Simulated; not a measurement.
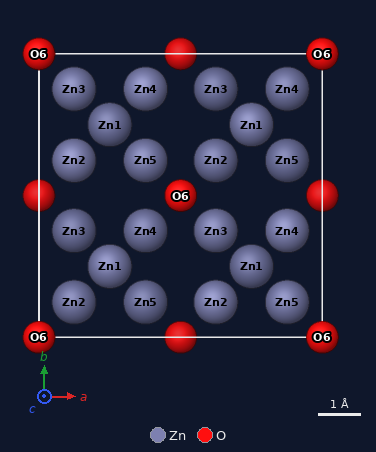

Starting structure of solid Zn5O (a generated structure, set up in F-43m) (coarse preliminary run). Style: ball-and-stick. Shown: the conventional cell (4 times the calculation's cell), along the c axis. Lengths and directions refer to the drawn axes.

Method: DFT PBE, scalar-relativistic, plane waves, PAW.

Input file:
```yaml
crystal:
  lattice:
    - [0.0, 3.37886211, 3.37886211]
    - [3.37886211, 0.0, 3.37886211]
    - [3.37886211, 3.37886211, 0.0]
  atoms:
    - { symbol: Zn, position: [0.25, 0.25, 0.25] }
    - { symbol: Zn, position: [0.12830949, 0.62389684, 0.62389684] }
    - { symbol: Zn, position: [0.62389684, 0.62389684, 0.62389684] }
    - { symbol: Zn, position: [0.62389684, 0.62389684, 0.12830949] }
    - { symbol: Zn, position: [0.62389684, 0.12830949, 0.62389684] }
    - { symbol: O, position: [0.0, 0.0, 0.0], spin: 1.0 }
basis:
  ecutwfc: 420
kpoints:
  mp_grid: { grid: [4, 4, 4] }
hamiltonian:
  xc: pbe
scf:
  occupations: { method: gaussian, width: 0.1 }
  lower_state_search: "off"
output:
  forces: true
  stress: true
  eigenvalues: true
  populations: true
magnetization:
  spin_polarized: true
relax:
  adjacent_minimum: "off"
  f_tol: 0.04
  max_steps: 70
  cell: { stress_tol: 0.4 }
```

Command:
```bash
dft run input.yaml --threads 1 --pin off --max-ram 2560MiB --backend cpu --events-out ev --progress --plain --runs-dir out
```

### What does the optimiser find from here?

The largest moves relative to the cell, 0.015 Å, are those of Zn2, Zn3, Zn4 and Zn5. Zn4 goes along [−1 −1 −1]. O stays in place. The volume changes by +16.3 %, with a = b = c 6.758 → 7.106 Å (+5.2 %). Some distances before and after: Zn2–Zn3 2.368 → 2.515 Å, Zn2–Zn3 (another image) 2.410 → 2.510 Å. The space group stays F-43m (No. 216). Over 3 accepted moves (4 points after the start) the energy falls by 0.577 eV per cell of the calculation. Largest force component: 0.34 eV/Å at the start, 0.0045 eV/Å at the end. Pressure: 16.32 GPa at the start and 0.32 GPa at the end. The SCF was repeated once at an unchanged geometry on a basis and grid sized afresh for the cell, which shifted the energy by 36.4 meV per cell of the calculation at most. The run took 59 s on 1 thread of Intel(R) Xeon(R) Processor @ 2.50GHz (Skylake/Cascade Lake), with other jobs on the host, peak memory 0.39 GiB.

History of the run:

| step | E − E(0), meV/atom | largest force component, eV/Å | pressure, GPa | volume, Å³/atom | note |
| --- | --- | --- | --- | --- | --- |
| 0 | 0.00 | 0.3369 | 16.32 | 12.858 |  |
| 1 | -72.18 | 0.1866 | 6.34 | 13.922 |  |
| 2 | -89.45 | 0.0559 | 1.31 | 14.690 |  |
| 3 | -90.10 | 0.0045 | -0.09 | 14.952 |  |
| 4 | -96.17 | 0.0045 | 0.32 | 14.952 | same geometry, new basis |

Final geometry:

```xyz
6
Lattice="0.0000 3.5531 3.5531 3.5531 0.0000 3.5531 3.5531 3.5531 0.0000" Properties=species:S:1:pos:R:3 pbc="T T T"
Zn    1.7766    1.7766    1.7766
Zn    4.4422    2.6640    2.6640
Zn    4.4422    4.4422    4.4422
Zn    2.6640    2.6640    4.4422
Zn    2.6640    4.4422    2.6640
O     0.0000    0.0000    0.0000
```

The end point in the same view:

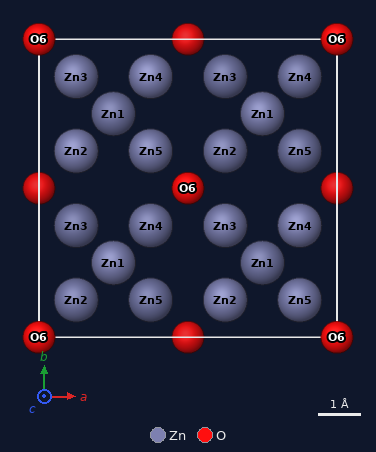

Limits of the set-up: without a dispersion correction the spacing of layers or molecules that only dispersion holds together is unreliable.
